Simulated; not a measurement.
**AlAs: band-structure calculation**

AlAs (2 atoms in the cell), computed with DFT, PBE, plane waves, PAW, no spin polarisation.

The structure was built on a prototype by a generator. The geometry comes from this level: r2SCAN (a point of a series of strains). It belongs to a series of runs on one base structure; here: shear_xy strain -1.0%. Figures and captions count atoms from 1; the log counts them from 0 in places.

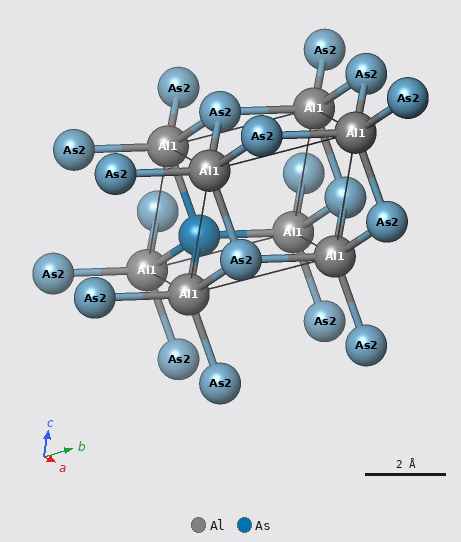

Fig. 1: The structure (ball-and-stick view of the reduced cell, seen slightly off an axis; neighbours outside the cell are drawn fainter; atoms are numbered from 1 in the order of the input). Near neighbours in the crystal (not all of them lie inside the picture): Al has 4 As at 2.46 Å; As has 4 Al at 2.46 Å.

Results in brief:

| quantity | value |
| --- | --- |
| outcome | converged |
| space group (tolerance 0.01 Å) | Imm2 (44) |
| electrons treated | 18 |
| free energy | −5394.6066 eV |
| Fermi energy | 7.009 eV |
| gap on the k-point mesh | 1.41 eV |
| pressure | 1.90 GPa |
| largest force (length of the vector) | 0.005 eV/Å |
| hardware | 4 threads of Arm Neoverse V1, 24 GiB of memory available, shared host |
| wall time | 2 s (CPU time 7.2 s) |
| peak memory | 0.38 GiB |

Input:
```yaml
crystal:
  lattice:
    - [-0.0141946232, 2.8389246378, 2.8389246378]
    - [2.8389246378, -0.0141946232, 2.8389246378]
    - [2.8247300146, 2.8247300146, 0.0]
  atoms:
    - { symbol: Al, position: [-0.0007090683, -0.0007090683, 0.0007090683] }
    - { symbol: As, position: [0.2507090683, 0.2507090683, 0.2492909317] }
kpoints:
  mp_grid: { grid: [8, 8, 8] }
  band_path:
    path:
      - [0.0, 0.0, 0.0]
      - [-0.5, -0.5, 0.0]
      - [-0.375, -0.375, 0.25]
      - [-0.375, 0.0, 0.375]
      - [0.0, 0.0, 0.5]
      - [-0.5, -0.25, 0.25]
    npoints: 1
hamiltonian:
  xc: pbe
scf:
  occupations: { method: fermi_dirac, width: 0.02 }
  n_extra_bands: 4
output:
  forces: true
  stress: true
  eigenvalues: true
  write_density: true
  write_potential: true
  elf: true
  volumetric_format: npy
```

Run as:
```bash
dft run input.yaml --threads 4 --pin off --max-ram 4608MiB --backend cpu --events-out ev --progress --plain --runs-dir out
```

Output:
```
scf.n_extra_bands = 4 over 9 filled bands (N_el = 18.0): the run solves 13 bands
Engine: dft, aarch64-unknown-linux-gnu
Pseudopotentials: kind: paw
Pseudopotential: Al, paw, valence charge 3, recommended cutoff 420 eV (normal), Al.paw
Pseudopotential: As, paw, valence charge 15, recommended cutoff 420 eV (normal), As.paw
Functional definition: PBE
  parameter kappa = 0.804
  parameter beta = 0.06672455060314922
  exchange = pbe_x(kappa = kappa, mu = beta*pi^2/3)
  correlation = pbe_c(beta = beta)
Crystal: 2 atoms, lattice volume = 45.759 Å³
Basis set: ecut = 420 eV, 893 PW (Γ), exchange–correlation on 54×54×54 points (8 copies of the dense FFT grid, shifted against one another)
Bands: 13, of which v1, the nominal top of the filled ones, is band 9 counted from 1 (8 counted from 0)
Symmetry: 4 space group operations
Space group: Imm2 (ITA 44), of the structure as read, at distance tolerance 3.6e-5 Å
k-points: 95 of 512 (time reversal used)
Non-local potential: Al, projectors of the file, l = 0: 2, l = 1: 2, l = 2: 1
Non-local potential: As, projectors of the file, l = 0: 2, l = 1: 2, l = 2: 3, l = 3: 1
PAW form: soft (Blöchl's): semilocal exchange-correlation on the pseudo side does not see the compensation charge
PAW one-centre angular grid: Al, 110 points (default); XC on 64 Gauss nodes
PAW one-centre angular grid: As, 590 points (default); XC on 64 Gauss nodes
Initial density: superposition of atomic densities (neutral atoms: chi_scale 0, normalization atom), corrected by the library's trained network
Initial wavefunctions: pseudopotential atomic-orbital guess
Functional: x = pbe(κ = 0.804, μ = 0.2195149727645171), c = pbe(β = 0.06672455060314922)
SCF iter   1: F=—  HF=-5394.607319 eV  |F-HF|=—  |Δ(HF+E_count)|=         —  Δρ=1.68e-3  dr2=2.39e-3  ethr=1.77e-3  ⟨swp⟩=6.0  Hψ=7797  notcnv=0
preconditioner: auto → none  [insulator: Δε(μ)=1.388 eV  Ē_g=9.860 eV  σ=0.020 eV  W_gap=1.00  n_scr=14 (ndim 8)  ℏωp=15.5 eV  f_vac=0.006  D(μ)=0.00/eV (n_scr^D=0)  ε∞_Penn≈3.5]
SCF iter   2: F=—  HF=-5394.606550 eV  |F-HF|=—  |Δ(HF+E_count)|=   7.69e-4  Δρ=4.97e-4  dr2=1.10e-4  ethr=1.33e-5  ⟨swp⟩=2.0  Hψ=2618  notcnv=0
SCF iter   3: F=—  HF=-5394.606592 eV  |F-HF|=—  |Δ(HF+E_count)|=   4.21e-5  Δρ=2.00e-4  dr2=1.31e-5  ethr=6.13e-7  ⟨swp⟩=1.9  Hψ=1493  notcnv=0
SCF iter   4: F=—  HF=-5394.606559 eV  |F-HF|=—  |Δ(HF+E_count)|=   3.29e-5  Δρ=2.24e-5  dr2=1.15e-7  ethr=7.26e-8  ⟨swp⟩=2.0  Hψ=1613  notcnv=0
iter 5 did not close the SCF: its close was put off for the readings that it lacked (scf_convergence_deferred on its scf_iter line)
SCF iter   5: F=-5394.606560 eV  HF=-5394.606560 eV  |F-HF|=2.86e-9  |Δ(HF+E_count)|=   1.87e-7  Δρ=1.92e-6  dr2=1.60e-9  ethr=6.39e-10  ⟨swp⟩=2.8  Hψ=1995  notcnv=0
SCF iter   6: F=-5394.606560 eV  HF=-5394.606560 eV  |F-HF|=1.63e-10  |Δ(HF+E_count)|=  7.44e-10  Δρ=7.69e-7  dr2=1.85e-10  ethr=8.86e-12  ⟨swp⟩=4.7  Hψ=5955  notcnv=0
SCF 1 converged in 6 iterations: F = -5394.606560 eV  dr2 = 1.85e-10
  greatest PAW one-centre occupation: 0.999 electrons in one spin orbital (limit 2), on the As atom at site 1 (counted from 0), in its partial waves of l = 2
```

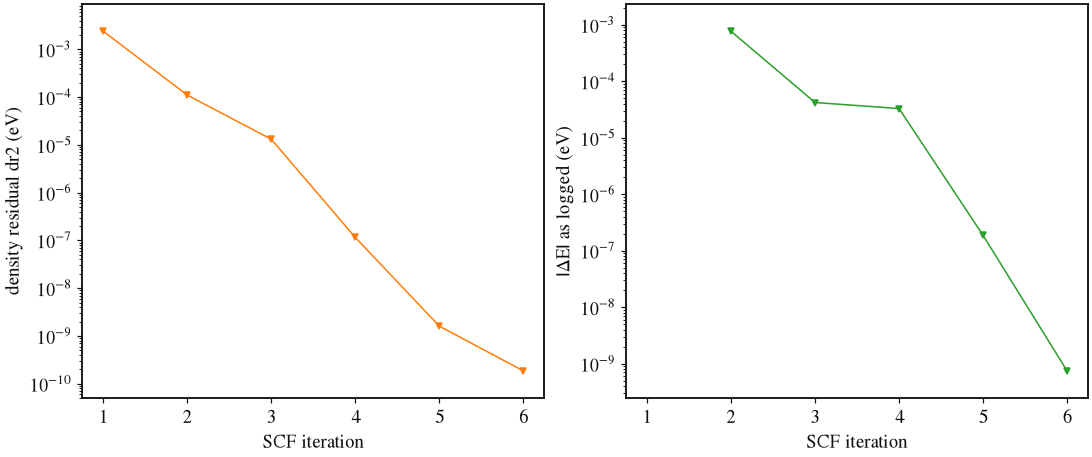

Fig. 2: Convergence of the self-consistent field: density residual dr2 and size of the energy change against the SCF iteration. The residual falls at every step.

```
NSCF: frozen V_eff on 6 k-points
SCF converged after 6 iterations
Free energy (F): -5394.606560 eV
Harris-Foulkes:  -5394.606560 eV  (|F-HF|=1.63e-10)
Internal energy: -5394.606560 eV  (E = F + TS)
E sigma→0 (E₀):  -5394.606560 eV
Fermi energy:    7.008783 eV
--- Per-component energies (eV) ---
  E_band       = -267.903799
  E_kinetic    = 126.548960
  E_local      = -2120.562557  (includes V_loc(G=0)·N_el)
  E_nonlocal   = -659.966119
  E_hartree    = 1133.400517
  E_xc         = -118.992416
  E_vxc        = -108.300286  (∫ρ·V_xc dr)
  E_paw        = -2303.065668  (= ΣΔE_a)
  E_vpaw       = 227.574752  (= ΣTr[D̂ρ^β])
  E_aug_tail   = 0.000006  (compensation charges beyond the density's cutoff)
  E_ewald      = -1451.969283
  E_smearing   = -0.000000  (= −TS)
  E_closure    = 0.000000  (closes the sum)
  Σ components = -5394.606560   (vs F -5394.606560, Δ=0.00e0)
--- Forces (eV/Å), atoms counted from 1 ---
  atom   1  Al     0.00000000     0.00000000    -0.00547957
  atom   2  As     0.00000000    -0.00000000     0.00547938
  max |Σ_I F_I| component: 1.94e-7 eV/Å
--- Stress (GPa, compression-positive) ---
        1.897771       0.541514      -0.000000
        0.541514       1.897771      -0.000000
       -0.000000      -0.000000       1.893167
  P = ⅓ Tr σ = 1.8962 GPa (18.962 kbar)
--- Band table (eV; the first three rows and the last of 95) ---
  k-point 0: bands = ["-28.1000", "-28.0993", "-28.0984", "-28.0889", "-28.0888", "-5.5443", "6.2292", "6.2684", "6.3099", "8.2487", "10.5009", "10.5605", "10.6136"]
  k-point 1: bands = ["-28.0998", "-28.0992", "-28.0983", "-28.0888", "-28.0887", "-5.3921", "4.8739", "6.0702", "6.1189", "8.9857", "10.7852", "10.8563", "10.9919"]
  k-point 2: bands = ["-28.0995", "-28.0990", "-28.0981", "-28.0888", "-28.0886", "-4.9699", "2.9299", "5.7567", "5.7964", "8.8180", "11.1366", "11.1878", "12.6977"]
  k-point 94: bands = ["-28.1001", "-28.0981", "-28.0966", "-28.0893", "-28.0880", "-3.6099", "0.8813", "4.0663", "4.1813", "7.7233", "8.5784", "16.5096", "16.5453"]
```

File bands.tsv:
```
# k_distance	band_0	band_1	band_2	band_3	band_4	band_5	band_6	band_7	band_8	band_9	band_10	band_11	band_12
# fermi_ev = 7.008783
# lock_threshold_ev = 1e-6
# [0, 0, 0] at k_distance = 0.000000
# [-0.5, -0.5, 0] at k_distance = 1.106614
# [-0.375, -0.375, 0.25] at k_distance = 1.499827
# [-0.375, 0, 0.375] at k_distance = 2.175245
# [0, 0, 0.5] at k_distance = 2.850663
# [-0.5, -0.25, 0.25] at k_distance = 3.633172
# levels_relative_to = fermi_ev
# free_energy_ev = -5394.606560
# largest_residual_norms_ev = 2.626e-4 2.219e-4 1.844e-4 2.220e-4 2.244e-4 3.973e-4 5.295e-4 8.925e-4 6.802e-4 9.238e-4 1.089e-3 1.404e-3 2.460e-3
0.000000	-35.108757	-35.108075	-35.107171	-35.097636	-35.097537	-12.553117	-0.779537	-0.740389	-0.698839	1.239919	3.492091	3.551740	3.604862
1.106614	-35.108847	-35.106917	-35.105375	-35.098080	-35.096794	-10.618705	-6.127455	-2.942469	-2.827524	0.714500	1.569577	9.500851	9.536483
1.499827	-35.108251	-35.107173	-35.105835	-35.097704	-35.097074	-10.639827	-5.868432	-4.090196	-2.569581	1.450352	4.325166	7.390259	7.502739
2.175245	-35.108407	-35.106657	-35.106172	-35.097863	-35.096958	-10.648657	-5.874965	-4.106533	-2.518193	1.511044	4.219516	7.378865	7.532892
2.850663	-35.107867	-35.107555	-35.106661	-35.097476	-35.097159	-11.142764	-6.247342	-1.592756	-1.563367	1.332847	3.901517	3.940282	6.972971
3.633172	-35.107911	-35.107454	-35.105784	-35.097741	-35.097098	-10.587835	-5.791892	-3.874544	-3.522862	3.582646	4.827195	4.975654	5.325792
```

File rho_z.tsv:
```
# z_ang	rho[e/angstrom^3]
# format = dft-planar-average/11
# lattice	-0.014194623	2.838924638	2.838924638
# lattice	2.838924638	-0.014194623	2.838924638
# lattice	2.824730015	2.824730015	0.000000000
# sites	2
# site	13	0.000000000	0.000000000	-0.004025983
# site	33	1.412365007	1.412365007	1.423488302
0.000000	2.188790e-1
0.147954	2.745283e-1
0.295909	3.669838e-1
0.443863	5.258914e-1
0.591818	7.669073e-1
0.739772	1.050424e0
0.887727	1.268449e0
1.035681	1.305633e0
1.183636	1.135433e0
1.331590	8.456542e-1
1.479545	5.621092e-1
1.627499	3.595888e-1
1.775454	2.425432e-1
1.923408	1.812277e-1
2.071363	1.473176e-1
2.219317	1.253519e-1
2.367272	1.097441e-1
2.515226	9.920073e-2
2.663181	9.303102e-2
2.811135	9.043109e-2
2.959090	9.079369e-2
3.107044	9.382275e-2
3.254999	9.994946e-2
3.402953	1.103851e-1
3.550908	1.266541e-1
3.698862	1.498064e-1
3.846817	1.800196e-1
```

File v_z.tsv:
```
# z_ang	v_es[eV]	v_tot[eV]
# format = dft-planar-average/11
# xc	pbe
# density_cutoff_ev	1680
# datasets	Al=:simpson_from_first_knot:soft	As=:simpson_from_first_knot:soft
# lattice	-0.014194623	2.838924638	2.838924638
# lattice	2.838924638	-0.014194623	2.838924638
# lattice	2.824730015	2.824730015	0.000000000
# sites	2
# site	13	0.000000000	0.000000000	-0.004025983
# site	33	1.412365007	1.412365007	1.423488302
0.000000	2.147188e0	-8.158644e0
0.147954	1.386491e0	-9.288232e0
0.295909	9.716328e-1	-9.971035e0
0.443863	1.016568e0	-1.007334e1
0.591818	1.499847e0	-9.602431e0
0.739772	2.314247e0	-8.708951e0
0.887727	3.269076e0	-7.638168e0
1.035681	4.118420e0	-6.623627e0
1.183636	4.675573e0	-5.798825e0
1.331590	4.944646e0	-5.147016e0
1.479545	5.114111e0	-4.492593e0
1.627499	5.416420e0	-3.644652e0
1.775454	6.008416e0	-2.517706e0
1.923408	6.894861e0	-1.142321e0
2.071363	7.873670e0	2.635721e-1
2.219317	8.634903e0	1.374783e0
2.367272	9.000258e0	2.004425e0
2.515226	9.026319e0	2.188822e0
2.663181	8.789141e0	2.008469e0
2.811135	8.279552e0	1.458039e0
2.959090	7.499161e0	5.409481e-1
3.107044	6.548552e0	-5.999892e-1
3.254999	5.615100e0	-1.836635e0
3.402953	4.841547e0	-3.130577e0
3.550908	4.240739e0	-4.375966e0
3.698862	3.690779e0	-5.553786e0
3.846817	2.995929e0	-6.825216e0
```

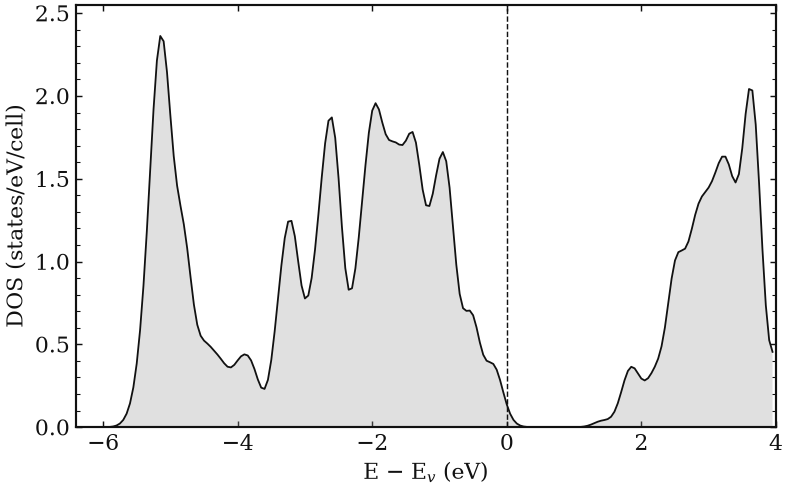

Fig. 3: Density of states (the curve is built from the levels of the k mesh with Gaussians 0.3 eV wide, which also blur the band edges), with energies from the valence-band top. There is a gap of 1.41 eV on the k-point mesh. Small ripples come from the finite k-point mesh.

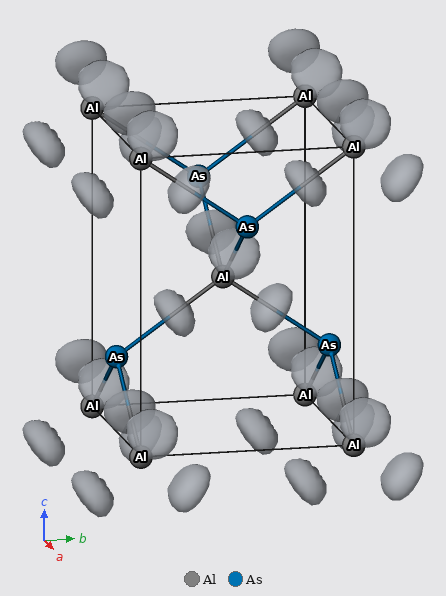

Fig. 4: Isosurface of the ELF at 0.85 (grey), seen slightly off an axis. Core shells and regions of very low density are left out. Sticks mark near contacts. The outline is the cell set on symmetry axes. The ELF exceeds this value in eight regions between bonded Al–As atoms (shared pairs), counted in one cell of 4 atoms. Along the contacts the grid gives the following. Al–As (2.46 Å): the ELF peaks at about 0.90 between the atoms (a covalent bond). Core electrons are frozen (PAW), so the fields are smoothed inside the atomic spheres.

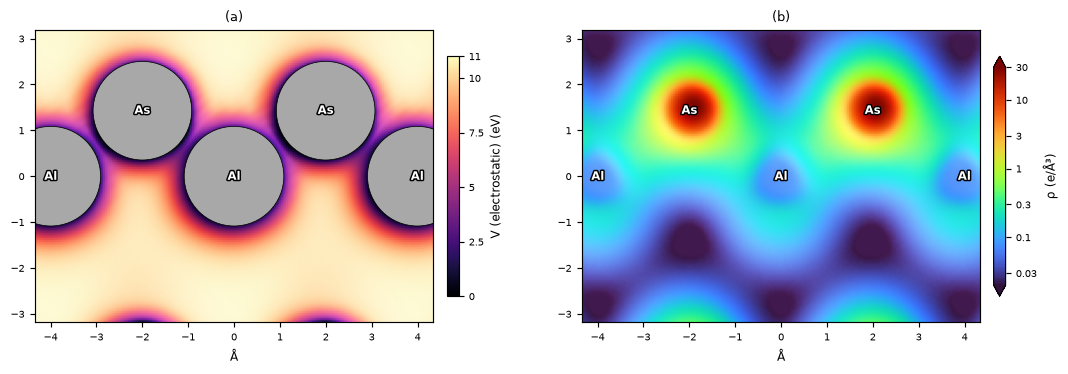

Fig. 5: (a) electrostatic potential energy of an electron; (b) valence pseudo-density on the (010) plane of the conventional cell. Grey discs, where drawn, cover atomic cores. The section cuts through Al and As sites. Al–As (2.46 Å): the density is about 0.48 e/Å³ at the midpoint. Away from the nuclei the density in this plane falls to 0.02 e/Å³ at its lowest. Outside the cores the potential energy rises away from the atoms and is highest about 2.4 Å from the nearest atoms; outside the discs it spans about 11 eV, and its zero is arbitrary.
